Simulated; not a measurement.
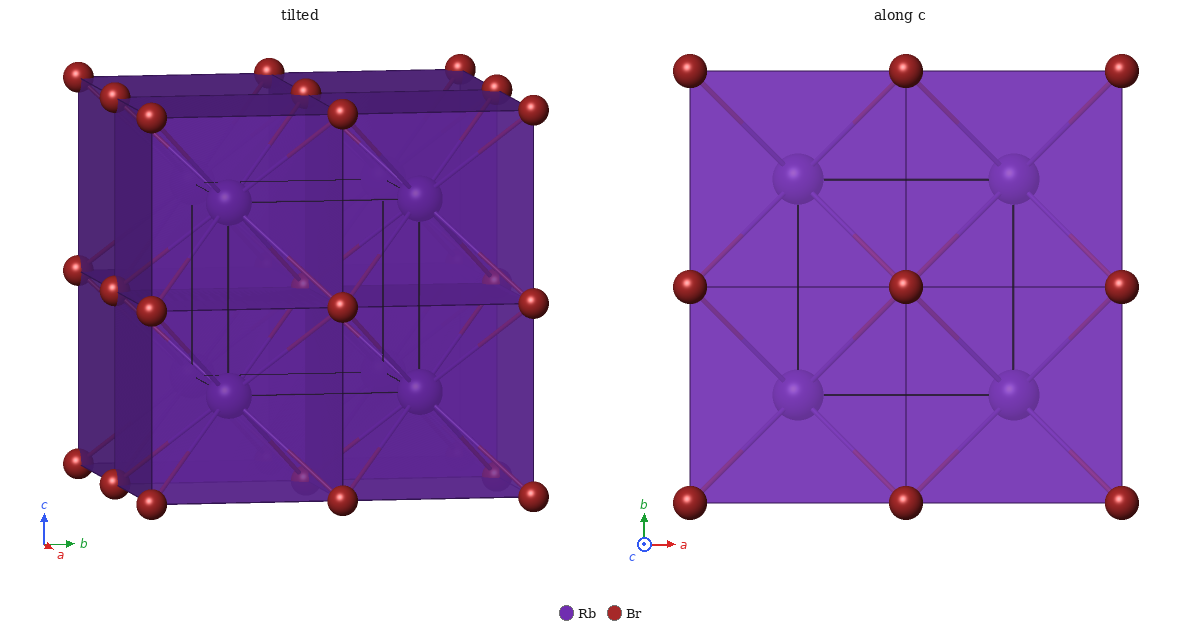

View slightly off an axis and along the c axis, drawn as a polyhedral model. The parallelepiped is the conventional unit cell. Some neighbours outside the box are added. Cell: a = 4.35 Å, b = 4.35 Å, c = 4.35 Å, α = 90.00°, β = 90.00°, γ = 90.00°.

Note that this is a generated cell, made by putting these elements into a known structure type (the compound may or may not exist in this form), and that it hasn't been relaxed. It went into a calculation with the program.

What structure is drawn here?

Answer. Its composition is RbBr. The lattice is primitive cubic and the space group Pm-3m (No. 221). Its structure type: caesium chloride (CsCl, B2) type. Cell content 1 Rb, 1 Br; Z = 1. The polyhedra are RbBr8 cubes; they share corners, edges and faces. The coordination shell of Rb holds eight Br in a cubic arrangement at about 3.8 Å. The coordination shell of Br holds eight Rb in a cubic arrangement at about 3.8 Å.

Calculation details: DFT, PAW plane waves, r2SCAN; plane waves up to 500 eV, the zone sampled with 6×6×6 points, Fermi-Dirac smearing of 0.1 eV, no spin polarisation.

Classify it as metallic or gapped, with the value.

Answer. An insulator at this level, with a gap of 4.31 eV on the k-mesh.

How charged are the atoms, by the Bader scheme?

Answer. Rb +0.87 e; Br -0.87 e.

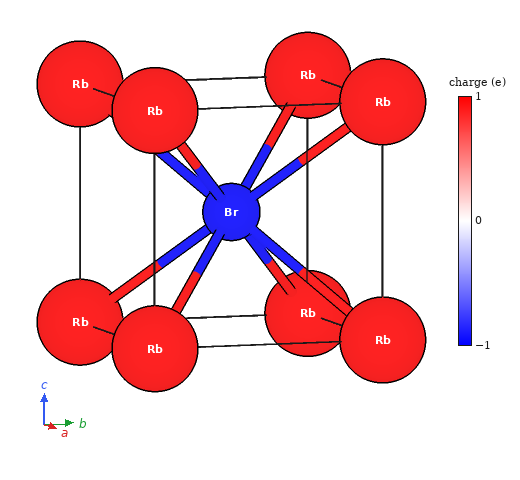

The atoms coloured by those charges. The run's cell of 2 atoms is drawn.

Does this geometry sit at a stationary point of the energy?

Answer. No. All forces vanish to within 0.01 eV/Å. The pressure is -1.8 GPa, so the cell would contract.

The run behind this (2 atoms in its input) needed 12 s of wall time on one thread (processor not recorded). The program was a development build.
